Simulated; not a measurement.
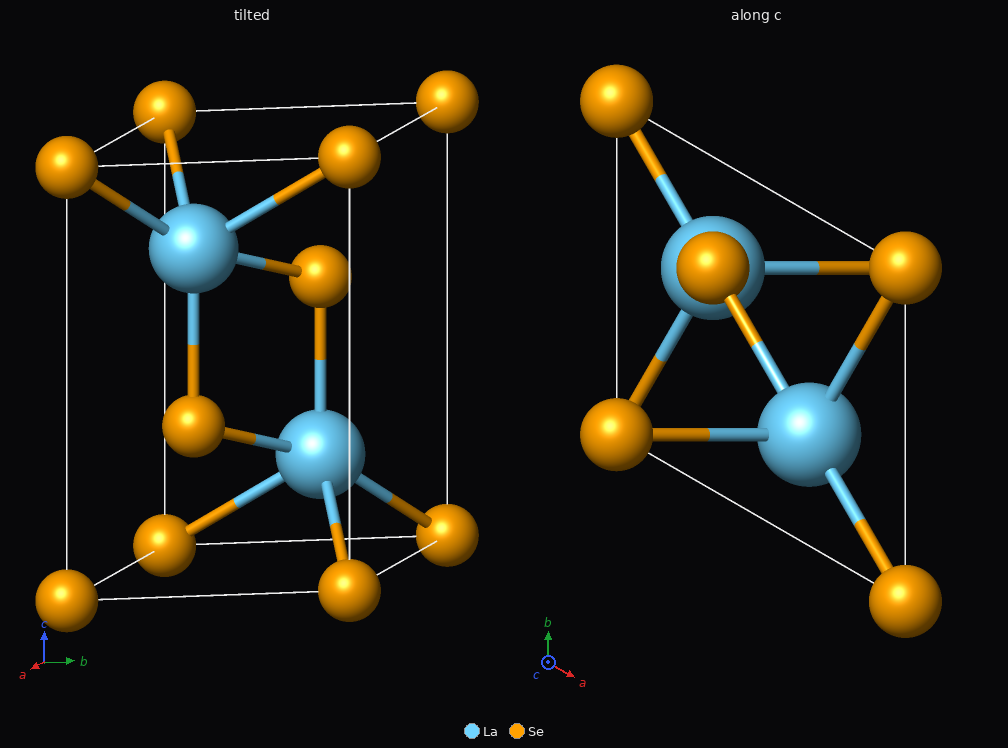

The image is a ball-and-stick drawing of a crystal, viewed slightly off an axis and along the c axis. The edges of the conventional unit cell are marked. Cell: a = 4.85 Å, b = 4.85 Å, c = 7.48 Å, α = 90.00°, β = 90.00°, γ = 120.00°.

The structure comes from a structure type filled with these elements by a generator (whether the compound takes this form wasn't checked). Earlier steps of the study may have refined or changed the cell and positions. A calculation with the program used it as input.

Describe the arrangement of the atoms.

Answer. Its composition is La₂Se₃. The symmetry is that of P-3m1 (No. 164), on a primitive hexagonal lattice. It has 5 atoms to the cell (2 La, 3 Se). The coordination shell of La holds seven Se at about 2.9 to 3.3 Å. Se takes two kinds of site: 2d with four La in a tetrahedral arrangement at about 2.9 to 3.1 Å; 1a with six La in an octahedral arrangement at about 3.3 Å. The bonds build a three-dimensional framework.

Level of theory and settings: unnamed code, DFT PBE, scalar-relativistic, plane waves, PAW, a basis cut at 420 eV, k-grid 6×6×4, Gaussian smearing of 0.02 eV, no spin polarisation.

Is the electronic structure metallic or gapped?

Answer. A semiconductor at this level, with a gap of 1.79 eV, indirect.

What charge does Bader's analysis assign to each element?

Answer. La +1.77 e; Se -1.27 to -1.13 e.

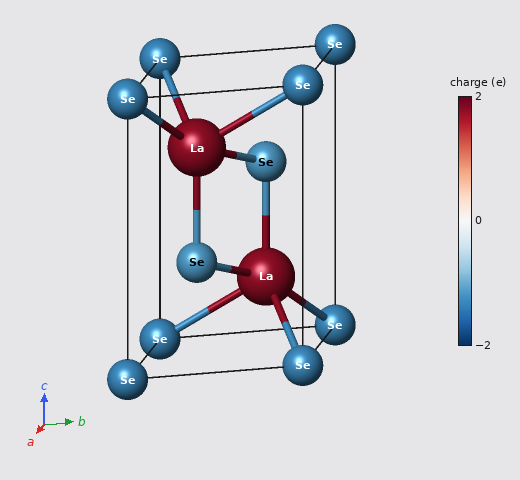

The atoms coloured by those charges. The run's cell of 5 atoms is drawn.

Is the structure in equilibrium?

Answer. Yes. All forces vanish to within 0.01 eV/Å. The pressure is 0.0 GPa, close to zero.

Timing: the PBE single point behind this (5 atoms in its input) took 62 s (wall time) on one thread of Arm Neoverse V2, with a peak memory of 0.7 GiB. Command: `dft run input.yaml --threads 1 --pin off --max-ram 2560MiB --backend cpu --events-out ev --progress --plain --runs-dir out`. The host was shared with other jobs. The program was a development build.
